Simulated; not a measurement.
## SiC2N4: band-structure calculation

System: SiC2N4 (P2₁/m, 14 atoms in the cell).
Method: DFT, PBE, plane waves, PAW, no spin polarisation.

The structure was built on a prototype by a generator; it need not be a known phase. The geometry comes from this level: r2SCAN. Figures and captions count atoms from 1; the log counts them from 0 in places.

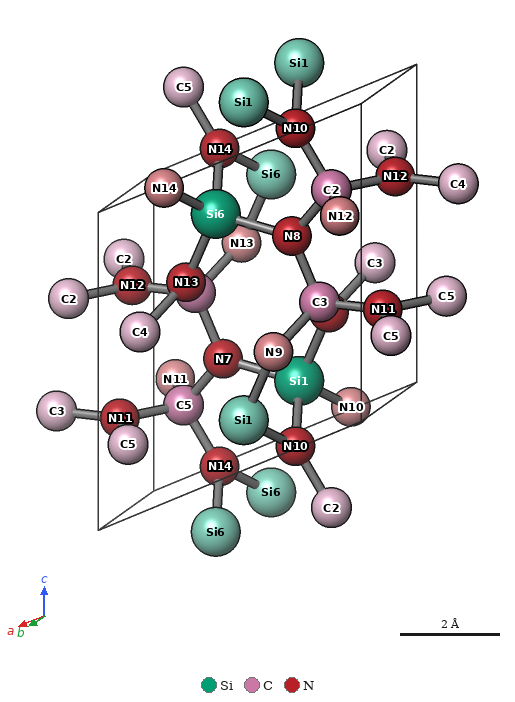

*The input geometry (ball-and-stick view of the cell of the calculation, seen at an oblique angle; neighbours outside the cell are drawn fainter; atoms are numbered from 1 in the order of the input). An atom can appear more than once, as a periodic image.*

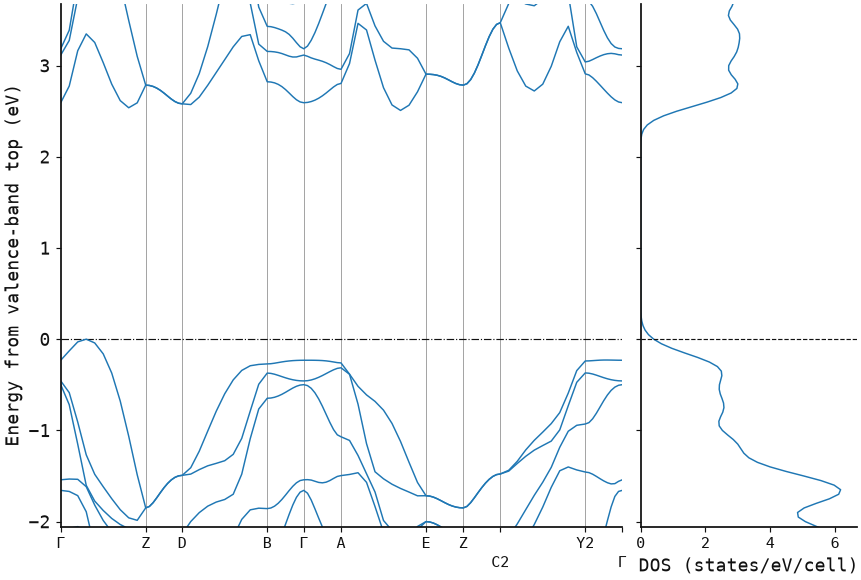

*Band structure along Γ–Z–D–B–Γ–A–E–Z–C2–Y2–Γ and density of states (the curve is built from the levels of the k mesh with Gaussians 0.3 eV wide, which also blur the band edges), with energies from the valence-band top.*

There is a gap of 2.51 eV on this path, indirect, from between Γ and Z to between A and E.

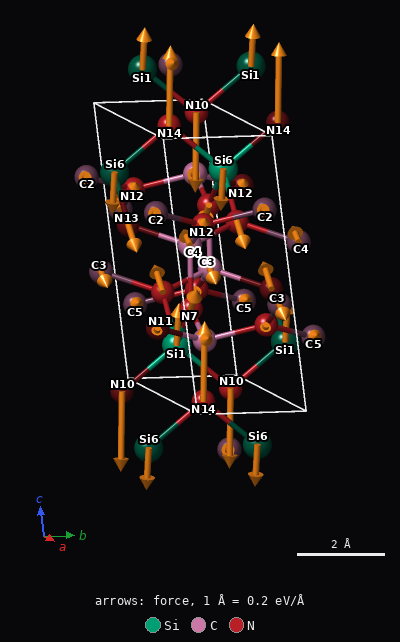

*Forces on the atoms as orange arrows (ball-and-stick view of the cell of the calculation, seen slightly off an axis; neighbours outside the cell are drawn fainter; atoms are numbered from 1 in the order of the input).*

The largest act on N10, N14 (0.38 eV/Å); Si1, Si6 (0.21 eV/Å); N9, N13 (0.20 eV/Å); N7, N8 (0.15 eV/Å), among others. The geometry is not a stationary point of this energy.

The input that produced these results follows, with the program's output.

**The input**
```yaml
crystal:
  lattice:
    - [6.779071564, 0.0, 0.0291297872]
    - [0.0, 2.5787293726, 0.0]
    - [-3.3644527219, 0.0, 5.984447577]
  atoms:
    - { symbol: Si, position: [0.3939867272, 0.25, 0.1701158494] }
    - { symbol: C, position: [0.1659007608, 0.75, 0.7552195445] }
    - { symbol: C, position: [0.2112302117, 0.75, 0.4171336744] }
    - { symbol: C, position: [0.7887697883, 0.25, 0.5828663256] }
    - { symbol: C, position: [0.8340992392, 0.25, 0.2447804555] }
    - { symbol: Si, position: [0.6060132728, 0.75, 0.8298841506] }
    - { symbol: "N", position: [0.6838255604, 0.25, 0.3390594037] }
    - { symbol: "N", position: [0.3161744396, 0.75, 0.6609405963] }
    - { symbol: "N", position: [0.2810016815, 0.25, 0.3463637431] }
    - { symbol: "N", position: [0.3029052914, 0.75, -0.0046843663] }
    - { symbol: "N", position: [0.970894195, 0.75, 0.311993857] }
    - { symbol: "N", position: [0.029105805, 0.25, 0.688006143] }
    - { symbol: "N", position: [0.7189983185, 0.75, 0.6536362569] }
    - { symbol: "N", position: [0.6970947086, 0.25, 1.0046843663] }
kpoints:
  mp_grid: { grid: [4, 10, 4] }
  band_path:
    path:
      - [0.0, 0.0, 0.0]
      - [-6.181822706043e-35, 0.5, 2.903179169844e-18]
      - [-1.419208841231e-19, 0.5, 0.5]
      - [1.341689319761e-19, -3.167053118412e-35, 0.5]
      - [0.0, 0.0, 0.0]
      - [-0.5, -8.491818236081e-20, 0.5]
      - [-0.5, 0.5, 0.5]
      - [-6.181822706043e-35, 0.5, 2.903179169844e-18]
      - [-0.5, 0.5, -4.910506220908e-17]
      - [-0.5, -8.491818236081e-20, -4.910506220908e-17]
      - [0.0, 0.0, 0.0]
    npoints: 10
hamiltonian:
  xc: pbe
scf:
  occupations: { method: fermi_dirac, width: 0.02 }
  n_extra_bands: 7
output:
  forces: true
  stress: true
  eigenvalues: true
```

**Output**
```
scf.n_extra_bands = 7 over 32 filled bands (N_el = 64.0): the run solves 39 bands
Engine: dft, x86_64-unknown-linux-gnu
Pseudopotentials: kind: paw
Pseudopotential: Si, paw, valence charge 4, recommended cutoff 420 eV (normal), Si.paw
Pseudopotential: C, paw, valence charge 4, recommended cutoff 420 eV (normal), C.paw
Pseudopotential: N, paw, valence charge 5, recommended cutoff 420 eV (normal), N.paw
Functional definition: PBE
  parameter kappa = 0.804
  parameter beta = 0.06672455060314922
  exchange = pbe_x(kappa = kappa, mu = beta*pi^2/3)
  correlation = pbe_c(beta = beta)
Crystal: 14 atoms, lattice volume = 104.869 Å³
Basis set: ecut = 420 eV, 2083 PW (Γ), exchange–correlation on 96×36×96 points (8 copies of the dense FFT grid, shifted against one another)
Bands: 39, of which v1, the nominal top of the filled ones, is band 32 counted from 1 (31 counted from 0)
Symmetry: 4 space group operations
Space group: P21/m (ITA 11), of the structure as read, at distance tolerance 4.7e-5 Å
k-points: 60 of 160
Non-local potential: Si, projectors of the file, l = 0: 2, l = 1: 2, l = 2: 2
Non-local potential: C, projectors of the file, l = 0: 2, l = 1: 2, l = 2: 1
Non-local potential: N, projectors of the file, l = 0: 2, l = 1: 2, l = 2: 1
PAW form: soft (Blöchl's): semilocal exchange-correlation on the pseudo side does not see the compensation charge
PAW one-centre angular grid: Si, 110 points (default); XC on 64 Gauss nodes
PAW one-centre angular grid: C, 110 points (default); XC on 64 Gauss nodes
PAW one-centre angular grid: N, 110 points (default); XC on 64 Gauss nodes
Initial density: superposition of atomic densities (neutral atoms: chi_scale 0, normalization atom), corrected by the library's trained network
Initial wavefunctions: pseudopotential atomic-orbital guess
Functional: x = pbe(κ = 0.804, μ = 0.2195149727645171), c = pbe(β = 0.06672455060314922)
SCF iter   1: F=—  HF=-5344.671294 eV  |F-HF|=—  |Δ(HF+E_count)|=         —  Δρ=1.44e-2  dr2=2.10e-1  ethr=1.77e-3  ⟨swp⟩=10.1  Hψ=13084  notcnv=0
preconditioner: auto → Resta (q_TF=auto, 2.513 Å⁻¹)  ε∞=4.9  [insulator: Δε(μ)=2.746 eV  Ē_g=14.705 eV  σ=0.020 eV  W_gap=1.00  n_scr=20 (ndim 8)  ℏωp=29.0 eV  f_vac=0.029  D(μ)=0.00/eV (n_scr^D=0)  ε∞_Penn≈4.9]
SCF iter   2: F=—  HF=-5344.621519 eV  |F-HF|=—  |Δ(HF+E_count)|=   4.98e-2  Δρ=5.98e-3  dr2=2.71e-2  ethr=3.29e-4  ⟨swp⟩=2.7  Hψ=4492  notcnv=0  defer=60
SCF iter   3: F=—  HF=-5344.615956 eV  |F-HF|=—  |Δ(HF+E_count)|=   5.56e-3  Δρ=2.13e-3  dr2=3.86e-3  ethr=4.23e-5  ⟨swp⟩=3.5  Hψ=4365  notcnv=0  defer=60
SCF iter   4: F=—  HF=-5344.615229 eV  |F-HF|=—  |Δ(HF+E_count)|=   7.27e-4  Δρ=3.74e-4  dr2=1.25e-4  ethr=6.02e-6  ⟨swp⟩=2.5  Hψ=4177  notcnv=0  defer=60
SCF iter   5: F=—  HF=-5344.615342 eV  |F-HF|=—  |Δ(HF+E_count)|=   1.13e-4  Δρ=1.56e-4  dr2=1.90e-5  ethr=1.95e-7  ⟨swp⟩=2.0  Hψ=3986  notcnv=0  defer=60
SCF iter   6: F=—  HF=-5344.615317 eV  |F-HF|=—  |Δ(HF+E_count)|=   2.50e-5  Δρ=4.69e-5  dr2=1.79e-6  ethr=2.97e-8  ⟨swp⟩=2.0  Hψ=4064  notcnv=0  defer=60
SCF iter   7: F=-5344.615318 eV  HF=-5344.615318 eV  |F-HF|=7.52e-8  |Δ(HF+E_count)|=   6.71e-7  Δρ=8.85e-6  dr2=7.41e-8  ethr=1.56e-10  ⟨swp⟩=11.6  Hψ=12500  notcnv=0
SCF 1 converged in 7 iterations: F = -5344.615318 eV  dr2 = 7.41e-8
  greatest PAW one-centre occupation: 0.793 electrons in one spin orbital (limit 2), on the N atom at site 13 (counted from 0), in its partial waves of l = 0
NSCF: frozen V_eff on 101 k-points, pencils in batches of 32, up to order 172
SCF converged after 7 iterations
Free energy (F): -5344.615318 eV
Harris-Foulkes:  -5344.615318 eV  (|F-HF|=7.52e-8)
Internal energy: -5344.615318 eV  (E = F + TS)
E sigma→0 (E₀):  -5344.615318 eV
Fermi energy:    12.221721 eV
--- Per-component energies (eV) ---
  E_band       = 83.050431
  E_kinetic    = 1527.804359
  E_local      = -2280.941322  (includes V_loc(G=0)·N_el)
  E_nonlocal   = 518.364383
  E_hartree    = 727.599103
  E_xc         = -787.230616
  E_vxc        = -948.749070  (∫ρ·V_xc dr)
  E_paw        = -2444.700596  (= ΣΔE_a)
  E_vpaw       = -188.622388  (= ΣTr[D̂ρ^β])
  E_aug_tail   = 0.000865  (compensation charges beyond the density's cutoff)
  E_ewald      = -2605.511494
  E_smearing   = -0.000000  (= −TS)
  E_closure    = 0.000000  (closes the sum)
  Σ components = -5344.615318   (vs F -5344.615318, Δ=0.00e0)
--- Forces (eV/Å), atoms counted from 1 ---
  atom   1  Si     0.04642442     0.00000000     0.20239683
  atom   2  C     -0.07061808     0.00000000    -0.01660817
  atom   3  C      0.12361625     0.00000000    -0.05899739
  atom   4  C     -0.12361625     0.00000000     0.05899739
  atom   5  C      0.07061808     0.00000000     0.01660817
  atom   6  Si    -0.04642442     0.00000000    -0.20239683
  atom   7  N      0.10789041     0.00000000     0.10449653
  atom   8  N     -0.10789041     0.00000000    -0.10449653
  atom   9  N     -0.16526708     0.00000000     0.10803609
  atom  10  N     -0.02267275     0.00000000    -0.37754512
  atom  11  N     -0.03893200     0.00000000    -0.03513435
  atom  12  N      0.03893200     0.00000000     0.03513435
  atom  13  N      0.16526708     0.00000000    -0.10803609
  atom  14  N      0.02267275     0.00000000     0.37754512
  max |Σ_I F_I| component: 1.39e-17 eV/Å
--- Stress (GPa, compression-positive) ---
        5.470152       0.000000       0.249784
        0.000000       5.148793       0.000000
        0.249763       0.000000       6.578348
  P = ⅓ Tr σ = 5.7324 GPa (57.324 kbar)
--- Band table (eV; the first three rows and the last of 60) ---
  k-point 0: bands = ["-11.9900", "-10.3928", "-9.8867", "-8.6778", "-7.6467", "-7.5517", "-6.3042", "-5.2577", "-1.4728", "-0.8802", "0.1581", "0.2143", "0.2480", "1.8718", "2.5316", "2.9217", "3.5419", "4.4382", "4.4791", "4.7770", "4.9534", "5.1997", "5.9956", "7.7263", "8.0268", "8.8482", "8.8702", "9.3144", "9.4304", "10.4736", "10.5145", "10.7412", "13.5653", "14.0876", "14.1569", "14.6732", "15.3134", "16.1009", "16.9592"]
  k-point 1: bands = ["-11.8992", "-10.5630", "-9.9396", "-8.9679", "-7.3741", "-6.9535", "-6.2465", "-5.4901", "-2.3543", "-1.5156", "-0.1069", "0.8956", "1.1956", "1.9669", "2.8278", "2.9547", "3.5091", "4.0641", "4.7946", "4.8458", "5.1425", "5.2246", "5.9675", "7.7535", "8.0667", "8.2506", "8.6286", "8.9418", "9.2623", "10.3895", "10.5487", "10.7288", "13.7098", "14.0900", "14.3429", "14.6800", "15.2739", "15.9969", "16.6735"]
  k-point 2: bands = ["-11.7812", "-10.7681", "-9.9732", "-9.1428", "-6.9647", "-6.5384", "-6.1643", "-5.7309", "-3.1374", "-1.7974", "-0.3633", "1.2653", "2.0360", "2.0496", "2.9923", "3.4464", "3.4639", "3.4713", "4.6802", "4.8190", "5.0793", "5.8094", "6.4359", "7.1805", "7.7867", "8.0972", "8.3347", "8.6094", "9.1144", "10.3243", "10.6006", "10.7011", "13.7949", "14.1278", "14.4024", "14.8213", "15.3528", "15.7775", "16.4368"]
  k-point 59: bands = ["-8.6846", "-8.6846", "-7.2767", "-7.2767", "-6.1129", "-6.1129", "-5.4781", "-5.4781", "-2.6515", "-2.6515", "-1.7172", "-1.7172", "0.1592", "0.1592", "0.8700", "0.8700", "2.3012", "2.3012", "3.1605", "3.1605", "3.6325", "3.6325", "4.6067", "4.6067", "6.6720", "6.6720", "8.0647", "8.0647", "8.9721", "8.9721", "9.2556", "9.2556", "13.8783", "13.8783", "16.4103", "16.4103", "16.7536", "16.7536", "17.8931"]
```

**Key numbers**

| quantity | value |
| --- | --- |
| outcome | converged |
| space group (tolerance 0.01 Å) | P2₁/m (11) |
| electrons treated | 64 |
| free energy | −5344.6153 eV |
| Fermi energy | 12.222 eV |
| gap on the k-point mesh | 2.57 eV |
| pressure | 5.73 GPa |
| largest force (length of the vector) | 0.378 eV/Å |
| hardware | 1 × NVIDIA H100 80GB HBM3, 2 threads of AMD EPYC (Zen 3), 1656 GiB of memory available, shared host |
| wall time | 5.5 s (CPU time 5.2 s) |
| peak memory | 1.1 GiB |

The cell is under a pressure of 5.7 GPa at this level, so it is not at its volume of zero pressure.
